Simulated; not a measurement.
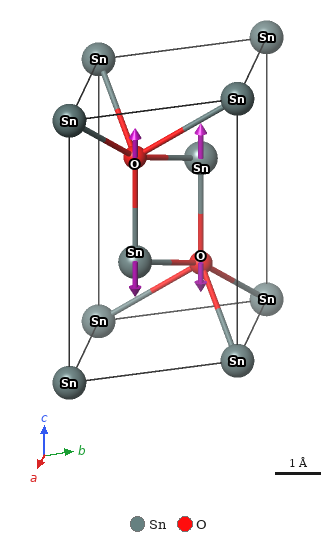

This is a relaxation of solid Sn$_{3}$O$_{2}$ (built on the A-type sesquioxide_164 type) (coarse preliminary run). The starting structure is drawn; purple arrows show the displacements (the part carried along by the change of the cell is left out), magnified 10 times.

The picture is a ball-and-stick view of the cell of the calculation, seen from a free direction.

Case: anti-A-type sesquioxide type (P-3m1, No. 164).

These are results of DFT PBE, scalar-relativistic, plane waves, PAW, not measurements. Set-up: plane-wave cutoff 420 eV; k-point mesh 6 × 6 × 4; occupations gaussian; smearing width 0.1 eV; no spin polarisation; cell and atoms relaxed; force threshold 0.04 eV/Å; at most 70 steps.

What happened in the run?

Answer. The largest moves relative to the cell, 0.085 Å, are those of Sn atoms. By element the largest moves are Sn 0.085 Å, O 0.071 Å. The drawn cell changes as follows: a = b 4.060 → 3.352 Å (−17.4 %), c 6.317 → 10.457 Å (+65.5 %); the volume changes by +12.8 %. Some distances before and after: O–Sn 2.527 → 4.338 Å, O–Sn 2.809 → 3.155 Å, O–Sn 2.445 → 2.244 Å. Bond angles that change, for instance: O–Sn–O 112.3° → 96.6°, Sn–O–Sn 112.3° → 96.6°. The space group stays P-3m1 (No. 164). The energy falls by 2.687 eV per cell of the calculation in 21 accepted moves (26 points after the start). The largest force component goes from 0.97 to 0.033 eV/Å. Pressure: 10.23 GPa at the start and −0.01 GPa at the end. The line search rejected the trial step at point 15 of the run, counted from 0. At 4 points the geometry stayed and the basis and grid were re-selected for the new cell (energy shift of 0.198 eV per cell of the calculation at most each time).

Cost: the PBE cell relaxation behind this (5 atoms in its input) needed 1.8 min of wall time on one thread of Intel Xeon Platinum 8375C (Ice Lake), with a peak memory of 0.41 GiB. Command: `dft run input.yaml --threads 1 --pin off --max-ram 2560MiB --backend cpu --events-out ev --progress --plain --runs-dir out`. The host was shared with other jobs. The program was a development build.
